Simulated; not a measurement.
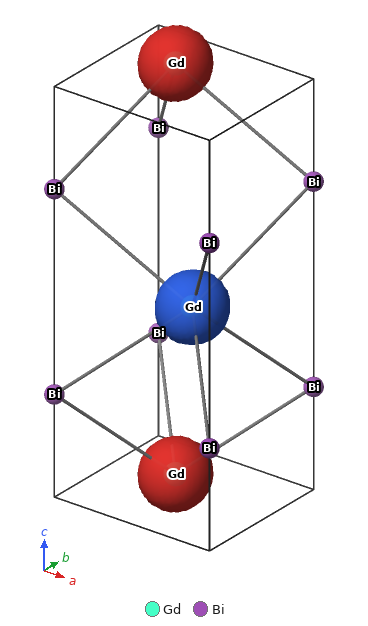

*GdBi. Isosurfaces of the spin density (up minus down) at +1.5 (red) and −1.5 e/Å³ (blue), seen slightly off an axis. Sticks mark near contacts.*

Space group P6₃/mmc; started from the antiNiAs prototype, which need not be the ambient phase; Hubbard U of 6 eV on Gd f only; spin-polarised.

These are results of DFT PBE+U, scalar-relativistic, plane waves, PAW, not measurements.

The density is the valence pseudo-density of a PAW calculation; it isn't the true density close to the nuclei.

Where is the spin, and how is it ordered?

Answer. The spin density sits on Gd: +7.2 μB and −7.2 μB in one cell of 4 atoms: antiferromagnetic in this solution, which needn't be the ground state, with some nearest magnetic neighbours parallel and some opposed. The cell of the calculation (4 atoms) carries 0.0 μB of net spin moment.

Run time: the PBE+U single point behind this (4 atoms in its input) took 29 s of wall time on 2 threads of Arm Neoverse V2, with a peak memory of 0.64 GiB. The host was shared, so the time is rough. The program was a development build.
